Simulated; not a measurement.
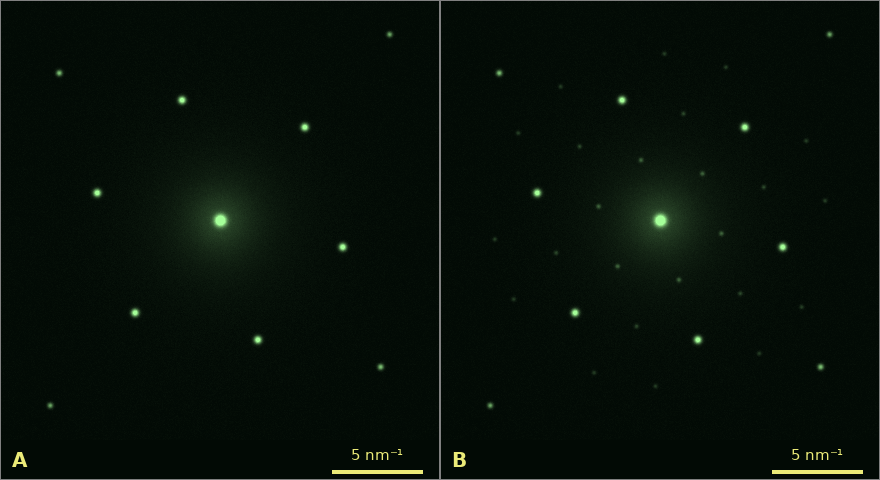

Two kinematic electron diffraction simulations (100 kV, B = 0.5 Å²) along [111] of YbPd3, space group Pm-3m (No. 221), a = 4.040 Å. In one, Yb and Pd are ordered as in the structure; in the other they share their sites at random (average scattering factor, positions unchanged, diffuse scattering left out). Structure: the input geometry of an electronic-structure calculation (not necessarily at equilibrium).

Which pattern belongs to the ordered crystal, and which reflections tell?

Answer. B is ordered. It has superlattice reflections such as 0 1 -1, 1 -1 0, 1 0 -1 (d = 2.86 Å for the first), whose structure factor is proportional to f(Yb) − f(Pd); they vanish when the two elements are mixed, because the mixed crystal has a smaller primitive cell, and only the fundamental reflections remain.

The PBEsol single point behind this (4 atoms in its input) took 9.5 s (wall time) on 4 threads (processor not recorded). The program was a development build.
